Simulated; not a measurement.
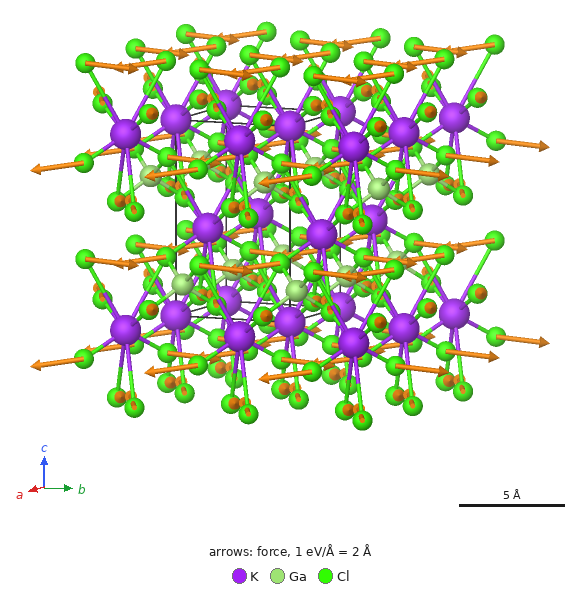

Starting geometry of crystalline KGaCl4 (built on the InPS4-82 type type) with the computed forces as orange arrows. The picture is a ball-and-stick view of the conventional cell (2 times the calculation's cell), repeated 2 × 2 × 1 with one cell outlined, seen slightly off an axis. Lengths and directions refer to the drawn axes.

Method: DFT, PBEsol, plane waves, PAW. Settings: plane-wave cutoff 420 eV; k-point mesh 6 × 6 × 6; occupations fermi dirac; smearing width 0.03 eV; no spin polarisation; cell and atoms relaxed; force threshold 0.01 eV/Å; at most 120 steps.

### Is this structure relaxed? If not, where do the atoms go?

It isn't relaxed: the largest force vector, on Cl atoms, is 1.31 eV/Å. The final displacements have little in common with the starting forces (cosine between the two patterns −0.19). The largest moves relative to the cell, 0.78 Å, are those of Cl atoms. Ga and K stay in place. The volume changes by +4.8 %, with a = b 5.990 → 7.791 Å (+30.1 %), c 9.496 → 5.883 Å (−38.0 %). Among the contacts that change: Cl–K 2.613 → 3.212 Å, Cl–K 4.026 → 3.776 Å, Cl–Ga 2.138 → 2.186 Å. Bond angles that change, for instance: Cl–K–Cl 123.2° → 171.3°, Cl–K–Cl 103.1° → 90.3°, K–Cl–Ga 106.7° → 99.2°. The space group stays I-4 (No. 82). Over 20 accepted moves (24 points after the start) the energy falls by 1.281 eV per cell of the calculation. The largest force component goes from 1.1 to 0.0097 eV/Å. Pressure: 7.03 GPa at the start and −0.03 GPa at the end. The line search rejected the trial step at point 10 of the run, counted from 0. The SCF was repeated 3 times at an unchanged geometry on a basis and grid sized afresh for the cell, which shifted the energy by 42.3 meV per cell of the calculation at most.

The PBEsol relaxation behind this (6 atoms in its input) took 2.6 min of wall time on 2 threads of AMD EPYC 7R13 (Zen 3), with a peak memory of 0.69 GiB. Launch command: `dft run input.yaml --threads 2 --pin off --max-ram 29491MiB --backend cpu --events-out ev --progress --plain --runs-dir out`. The host was shared with other jobs. The program was a development build.
